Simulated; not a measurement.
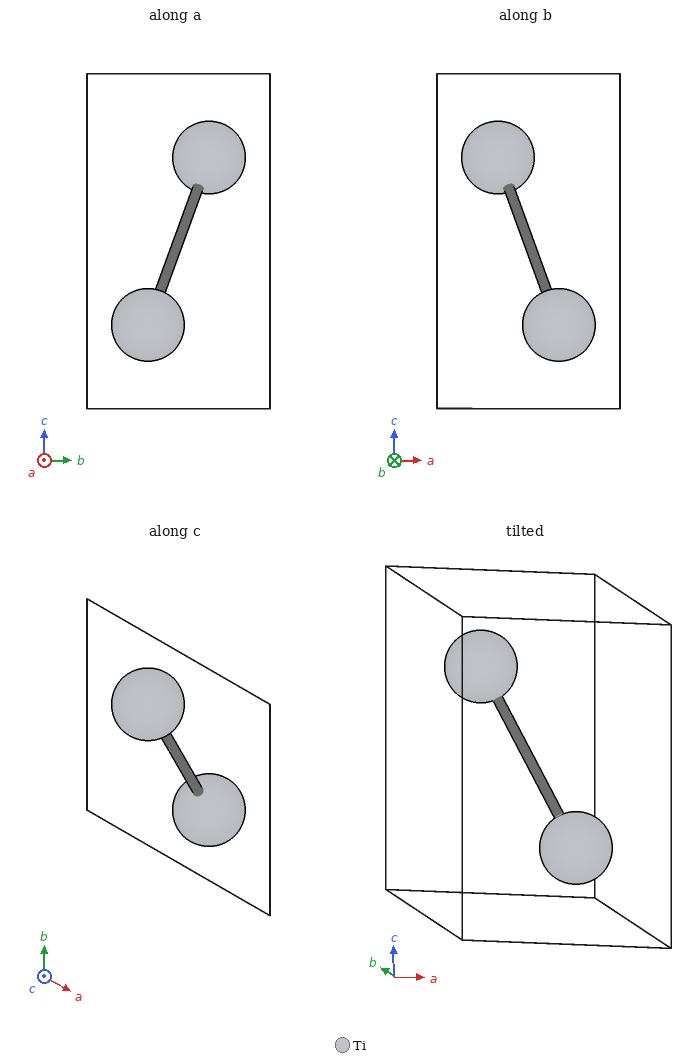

The image is a ball-and-stick drawing of a crystal, viewed along the a axis, along the b axis, along the c axis and slightly off an axis. The unit cell is outlined; an atom on or near a face, edge or corner is repeated at each equivalent position.

Lattice parameters: a = 3.081 Å, b = 3.082 Å, c = 4.882 Å, α = 89.99°, β = 90.02°, γ = 119.99°. Put a along x and b in the xy plane.

Q: Put the structure into a POSCAR file.

A:
```
Ti
1.0
     3.081    0.000    0.000
    -1.541    2.669    0.000
    -0.002    0.000    4.882
Ti
2
Direct
  0.3331 0.6669 0.7500
  0.6661 0.3331 0.2500
```

Origin of the cell: a structure type filled with this element by a generator (whether the element takes this form wasn't checked). Earlier steps of the study may have refined or changed the cell and positions. An electronic-structure calculation with the program was run on it.

At this level of theory the cell isn't at rest (stretched, at -10 GPa), so its distances can differ from those at equilibrium, the more so the softer the solid.

The RPBE equation of state behind this (2 atoms in its input) took 11 s on 2 threads of Arm Neoverse V2. The host was shared, and the program was a development build.
